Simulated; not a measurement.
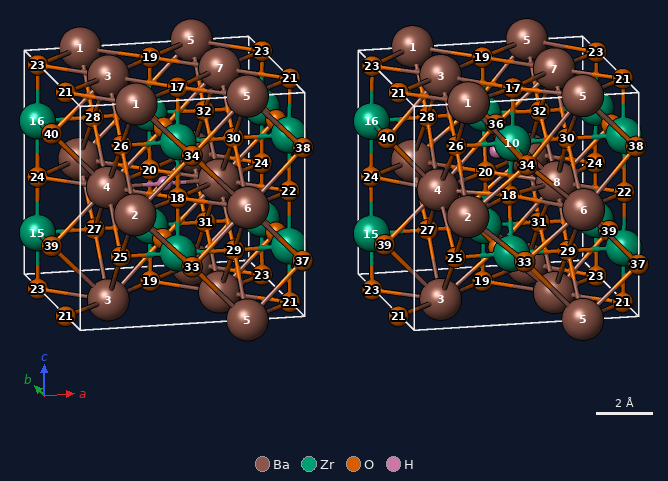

Two geometries of a defect cell of composition Ba8Zr8O24H (cell charge +1), drawn at one scale. One is the start of a relaxation, the other its converged end. A ball-and-stick model of the cell of the calculation (origin shifted), seen slightly off an axis.

Method: DFT, PBEsol, PAW, plane waves. (plane-wave cutoff 420 eV; k-point mesh 1 × 1 × 1; mesh shifted by (0.25, 0.25, 0.25); no spin polarisation; atoms relaxed in a fixed cell; force threshold 0.03 eV/Å; at most 80 steps)

Which one is relaxed?

Answer. The right one is the relaxed one. The H atom moves most: 1.22 Å along +c. Largest moves by element: H 1.22 Å, O 0.37 Å, Ba 0.17 Å, Zr 0.10 Å. The cell doesn't change. Among the contacts that change: H–O 2.081 → 0.990 Å, Ba–H 2.035 → 2.588 Å, Ba–H 2.127 → 2.555 Å, Ba–O 2.920 → 3.302 Å. New near contacts form, among them: H–O (2.08 → 0.99 Å). Among the angles between lasting bonds that change: Zr–O–Zr 179.1° → 157.6°, Zr–O–Zr 179.1° → 159.9°, Ba–O–Ba 89.7° → 103.9°. The energy falls by 4.261 eV per cell of the calculation in 13 geometry steps. The largest force component goes from 2.9 to 0.02 eV/Å. Cost: 8 s on 1 × NVIDIA GB200 with 8 threads of Arm Neoverse-V2, peak memory 1.7 GiB.

Limits of the set-up: the periodic images lie only 8.4 Å apart, so the values are limited by the cell's size; the cell is charged, on a uniform background, and energies carry no finite-size correction.
